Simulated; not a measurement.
# SnO: what the fields show

Input file:

```
crystal:
  lattice:
    - [0.0, 2.5369732559, 2.5369732559]
    - [2.5369732559, 0.0, 2.5369732559]
    - [2.5369732559, 2.5369732559, 0.0]
  atoms:
    - { symbol: Sn, position: [0.0, 0.0, 0.0] }
    - { symbol: O, position: [0.5, 0.5, 0.5] }
kpoints:
  mp_grid: { grid: [6, 6, 6] }
hamiltonian:
  xc: hse06
scf:
  occupations: { method: fermi_dirac, width: 0.02 }
relax:
  f_tol: 0.005
  cell: {}
output:
  write_density: true
  write_potential: true
  elf: true
  volumetric_format: npy
```

Run with:

```sh
dft run input.yaml --threads 2 --pin off --max-ram 2211MiB --backend cpu --events-out ev --progress --plain --runs-dir out
```

Below, planes, directions and counts refer to the conventional cell (a = 5.07 Å, b = 5.07 Å, c = 5.07 Å, α = 90.00°, β = 90.00°, γ = 90.00°).

The fields are those of the relaxed geometry.

Space group Fm-3m; started from the rocksalt prototype, which need not be the ambient phase.

Computed with an electronic-structure code, DFT, HSE06, plane waves, PAW.

The density is the valence pseudo-density of a PAW calculation; it isn't the true density close to the nuclei.

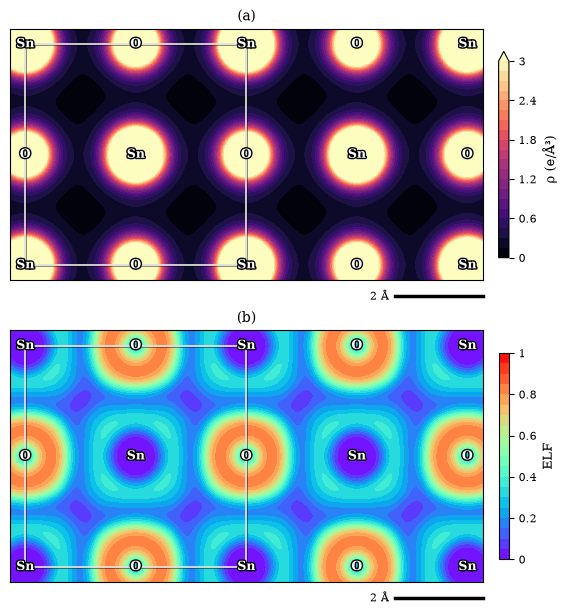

Figure 1. (a) valence charge density (pseudo); (b) ELF on the (010) plane of the conventional cell.

### Read the bonding off the picture.

The section cuts through Sn and O sites.
Sn–O (2.54 Å): ρ is about 0.27 e/Å³ halfway; the ELF is about 0.20 at the midpoint; no localised pair shows between them.
Between the atoms the lowest density in this plane is 0.08 e/Å³.

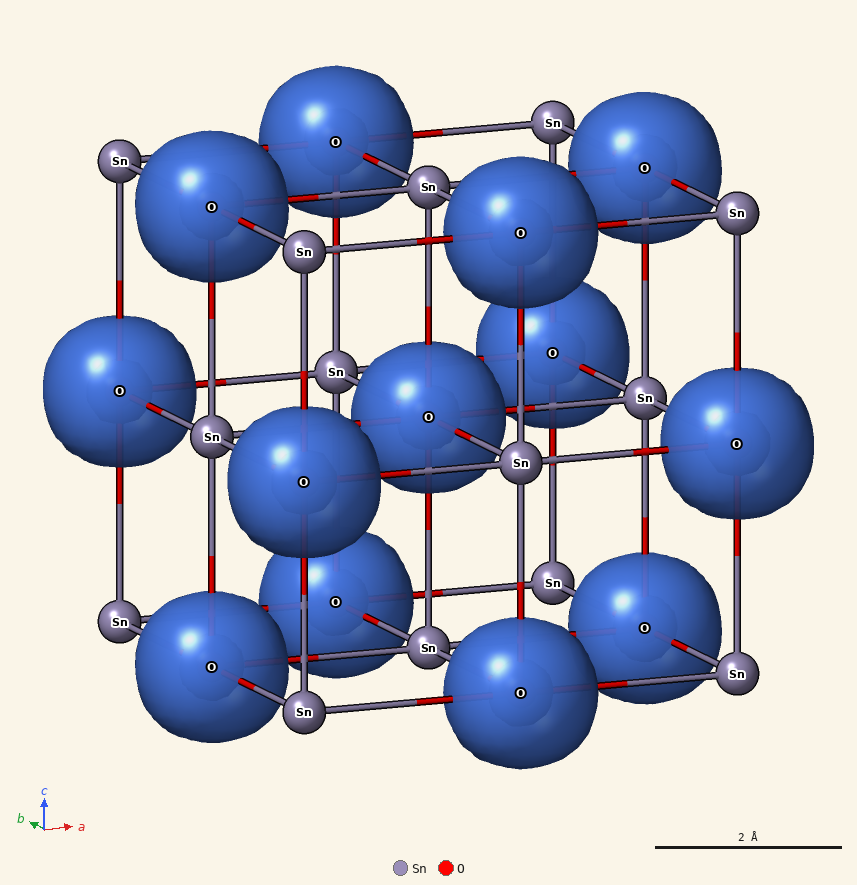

Figure 2. Isosurface of the ELF at 0.7 (blue), seen at an oblique angle. Core shells and regions of very low density are left out. Sticks mark near contacts.

### Describe the localisation domains.

The ELF exceeds this value in four regions wrapped around O (the valence shell of each), counted in one cell of 8 atoms. Regions shared between cells count once.

### Does the calculation give a band gap?

It is gapped, with a Kohn–Sham gap of 1.2 eV at the computed k-points, an upper bound to the gap of this method.

The HSE06 relaxation behind this (2 atoms in its input) took 61 s on 2 threads of Intel Xeon Platinum 8488C (Sapphire Rapids), with a peak memory of 1.1 GiB. The host was shared, so the time is rough. The program was a development build.
